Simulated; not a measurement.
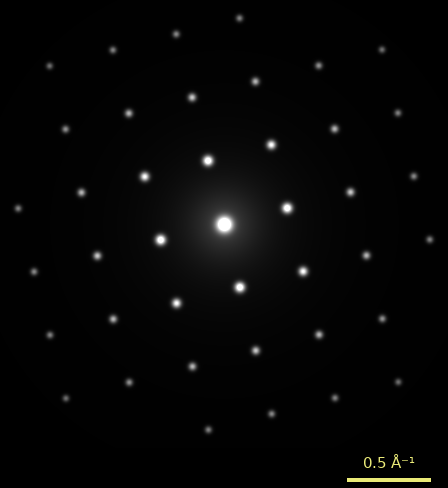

Simulated selected-area electron diffraction pattern (200 kV, kinematic approximation, thin crystal, B = 0.5 Å² for all atoms).

Phase: Zr, space group Im-3m (No. 229), a = 3.60 Å. Structure: the input geometry of an electronic-structure calculation (not necessarily at equilibrium); the starting structure was generated, so it need not be a known form of this composition.

Question: Measure the pattern against the scale bar and name the zone.

Answer: The spots form a square net with both shortest vectors at d = 2.54 Å, 90.0° apart. They index as 1 -1 0 and 1 1 0, so the zone axis is [001] (or an equivalent direction of <001>).

Question: Which reflections of this zone are missing, and why?

Answer: The lattice centring (I) removes all reflections that break h + k + l = 2n.

Question: List the strongest reflections.

Answer: Strongest reflections with d > 0.80 Å, one of each family (|F|² from tabulated Gaussian fits of the electron scattering factors, times a small damping for the curvature of the Ewald sphere):

```csv
hkl,d (Å),I (strongest = 100)
1 1 0,2.543,100
2 0 0,1.798,48
2 2 0,1.271,20
3 1 0,1.137,15
4 0 0,0.899,7
3 3 0,0.848,5
```

Time and hardware: the PBE single point behind this took 0.51 s on 2 threads (processor not recorded). The program was a development build.
